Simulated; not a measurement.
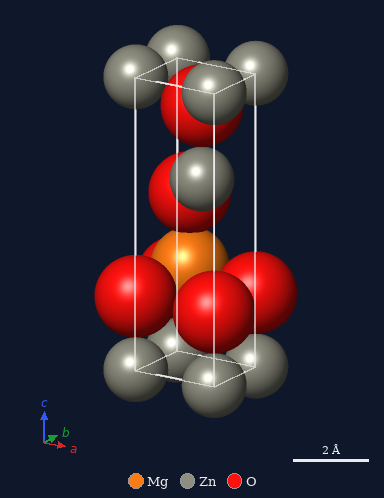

Shown here is a space-filling view of the crystal, taken slightly off an axis. The conventional unit cell is outlined; an atom on or near a face, edge or corner is repeated at each equivalent position. Cell: a = 3.27 Å, b = 3.27 Å, c = 7.96 Å, α = 90.00°, β = 90.00°, γ = 120.00°.

The structure was taken from a structure type filled with these elements by a generator (whether the compound takes this form wasn't checked). Earlier steps of the study may have refined or changed the cell and positions. The program was used for an electronic-structure calculation on it.

> In words:

Formula: MgZn$_{2}$O$_{3}$. The atoms follow space group P3m1 (No. 156); the Bravais lattice is primitive hexagonal. With Z = 1, the cell contains 1 Mg, 2 Zn, 3 O. Each Mg is bonded to four O in a tetrahedral arrangement at about 2.0 Å. Around each Zn lie four O in a tetrahedral arrangement at about 2.0 Å. O takes three kinds of site: 1a with three Mg and one Zn in a tetrahedral arrangement (about 2.0 Å to Mg, 2.0 Å to Zn); 1c with four Zn in a tetrahedral arrangement at about 2.0 Å; 1b with three Zn and one Mg in a tetrahedral arrangement (about 2.0 Å to Zn, 2.0 Å to Mg).

Electronic-structure method: DFT PBEsol, scalar-relativistic, plane waves, PAW. Parameters: plane waves up to 420 eV, k-mesh 12×12×4, Gaussian smearing of 0.02 eV, no spin polarisation.

> What is the electronic character?

A semiconductor at this level, with a gap of 1.13 eV, direct.

> How are the electrons shared out in a Bader analysis?

Mg +1.70 e; Zn +1.18 e; O -1.55 to -1.20 e.

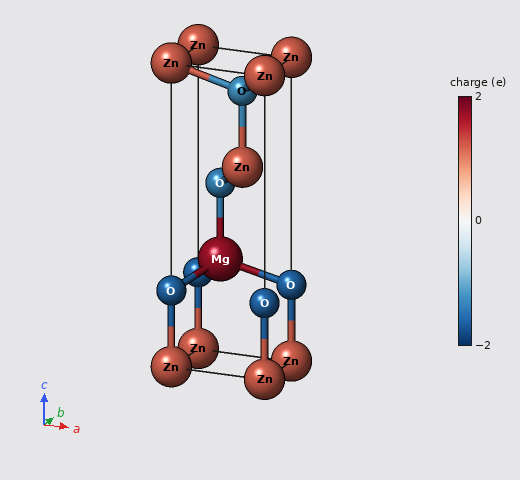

The atoms coloured by those charges. The run's cell of 6 atoms is drawn.

> Do the forces and the stress vanish for this geometry?

No. The largest force is 0.15 eV/Å, on O. The pressure is -4.9 GPa, so the cell would contract.

Run time: the PBEsol single point behind this (6 atoms in its input) took 3.2 min on one thread of AMD EPYC (Zen 3), with a peak memory of 0.62 GiB. Launch command: `dft run input.yaml --threads 1 --pin off --max-ram 2560MiB --backend cpu --events-out ev --progress --plain --runs-dir out`. The host was shared with other jobs. The program was a development build.
